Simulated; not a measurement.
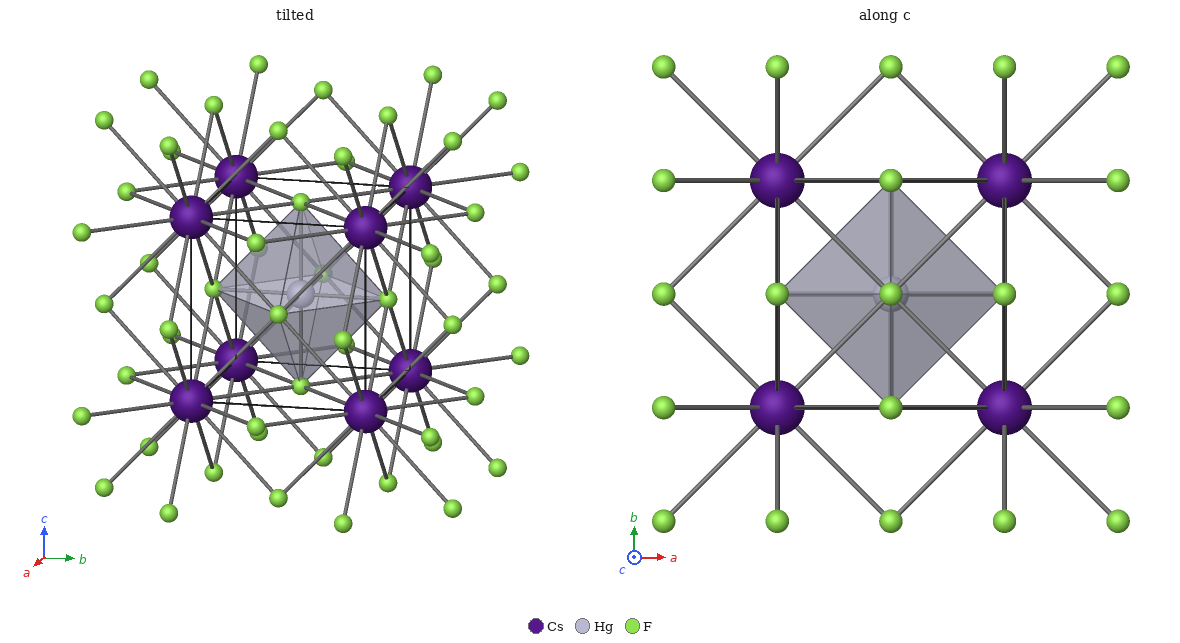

We look at a polyhedral model of the crystal slightly off an axis and along the c axis. Atoms at the boundary of the conventional unit cell (the box) are drawn once for each face, edge or corner they touch. Some neighbours outside the box are added.

CsHgF₃, space group P4/mmm (No. 123), a = 4.585 Å, b = 4.585 Å, c = 4.815 Å, α = 90.00°, β = 90.00°, γ = 90.00°. The structure was taken from a structure type filled with these elements by a generator (whether the compound takes this form wasn't checked). The cell was then strained or its atoms displaced on purpose. It went into a calculation with the program.

This one geometry was computed with an electronic-structure code (DFT, plane waves, PAW) at three levels of theory: HSE06, r2SCAN and PBE. It was relaxed with r2SCAN and then strained.

Q: Which level gives the highest pressure at this volume, and what does that say about its equilibrium volume?

A: Highest: PBE (0.4 GPa), which points to the largest equilibrium volume. Lowest, with the smallest volume: r2SCAN (-2.4 GPa). Levels within 0.5 GPa of each other can't be told apart.

Q: How does the band gap change with the level of theory?

A: PBE: a gap of 0.55 eV, indirect; r2SCAN: a gap of 1.09 eV, indirect; HSE06: a gap of 2.28 eV, indirect.

Q: Collect the results in a table.

A:
| level | cutoff (eV) | k-mesh of the run's cell | gap (eV) | pressure (GPa) |
| --- | --- | --- | --- | --- |
| HSE06 | 420 | 4×4×4 | 2.28 | -1.5 |
| r2SCAN | 500 | 6×6×6 | 1.09 | -2.4 |
| PBE | 420 | 6×6×6 | 0.55 | 0.4 |

Gaps are taken on the k-mesh, the band path or extra points of each run.

Wall time of the runs with 5 atoms in the input: PBE single point, 10 s; r2SCAN single point, 22 s; HSE06 single point, 3.6 min. They ran on 2 threads (processor not recorded). The times give a sense of scale, and aren't a controlled comparison. The program was a development build.
